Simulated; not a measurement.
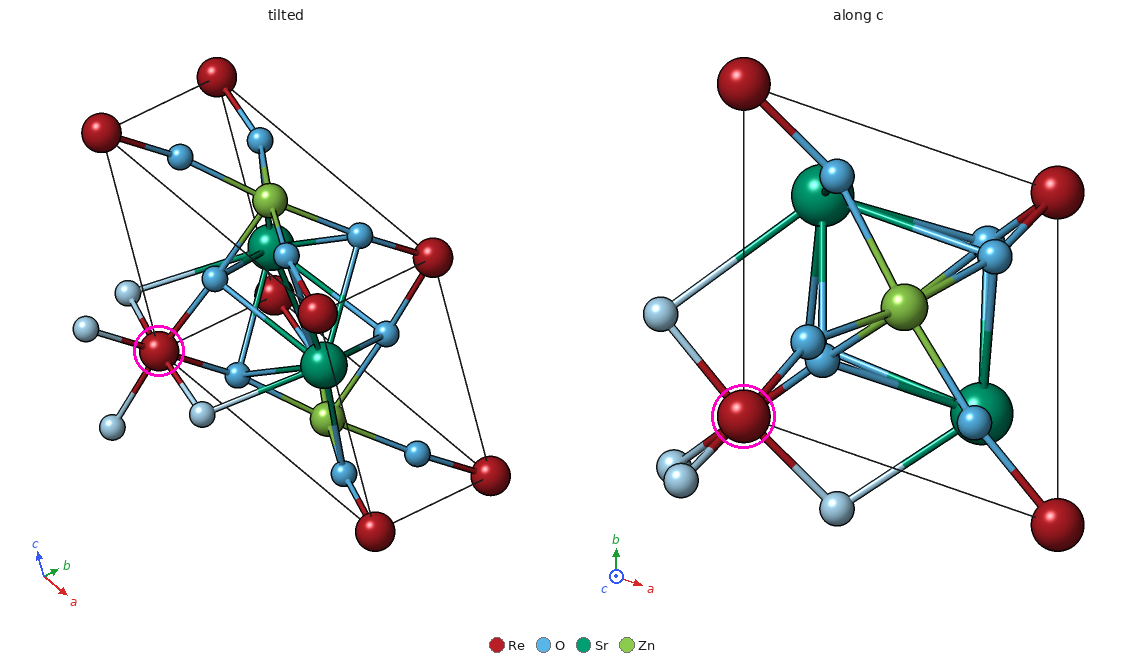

We look at a ball-and-stick model of the crystal slightly off an axis and along the c axis. The box is the unit cell; atoms on or close to its faces, edges and corners are drawn wherever they repeat. The neighbours of the ringed atom that lie outside the box are added in fainter colours.

Cell constants: a = 5.684 Å, b = 5.692 Å, c = 5.729 Å, α = 119.72°, β = 119.68°, γ = 90.08°.

Counted as bonded: O–Re up to 2.46 Å, O–Sr up to 3.39 Å, O–Zn up to 2.44 Å (cut-off distances).

The composition is Sr2ZnReO6.

Q: What extended units do the bonds make?

A: The bonds build a three-dimensional framework.

Q: Identify the circled atom and its coordination.

A: It is the only rhenium atom in the cell, bonded to six O in a distorted octahedral arrangement at about 1.9 to 2.1 Å.

The geometry is that of a known structure type with the cell strained and the atoms shaken on purpose, without relaxation. An electronic-structure calculation with the program was run on it.

At this level of theory the cell isn't at rest (stretched, at -11 GPa and force components up to 2.3 eV/Å), so its distances can differ from those at equilibrium, the more so the softer the solid.

The run behind this (10 atoms in its input) took 1.8 min of wall time on 2 threads (processor not recorded). The program was a development build.
